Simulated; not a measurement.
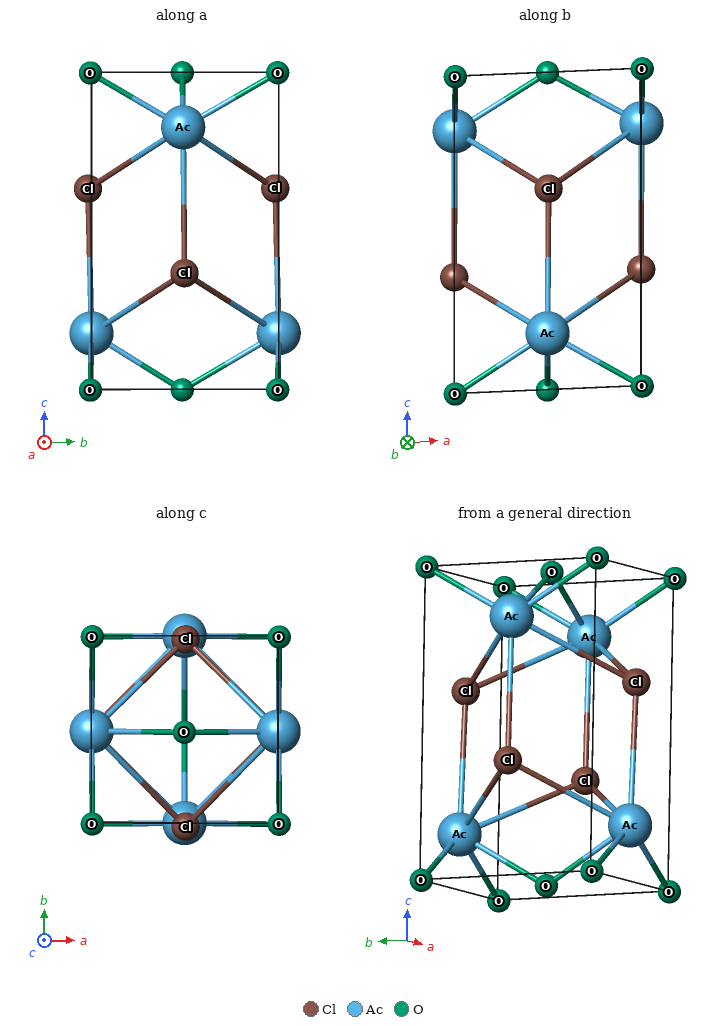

View along the a axis, along the b axis, along the c axis and from a general direction, drawn as a ball-and-stick model. The box is the unit cell; atoms on or close to its faces, edges and corners are drawn wherever they repeat.

Cell parameters: a = 4.27 Å, b = 4.27 Å, c = 7.24 Å, α = 89.92°, β = 87.57°, γ = 90.09°.

Sticks join Ac–Cl up to 4.12 Å, Ac–O up to 3.08 Å (cut-off distances).

Q: Which compound is drawn?

A: AcClO. The cell holds 2 Ac, 2 Cl, 2 O, counting shared atoms by their share.

Q: Does the bonding give isolated units, chains, sheets or a framework?

A: The bonds build a three-dimensional framework.

Q: What is the undistorted parent?

A: It is a distorted form of a primitive tetragonal structure, space group P4/nmm (No. 129) within 0.60 Å: PbFCl type.

The model was built from a structure type known for this compound. The cell was then strained or its atoms displaced on purpose. A calculation with the program used it as input.

Cost: a run of the PBE single point behind this (6 atoms in its input) took 20 s of wall time on 4 threads of Intel Xeon Platinum 8375C (Ice Lake), with a peak memory of 1 GiB. The host was shared with other jobs. The program was a development build.
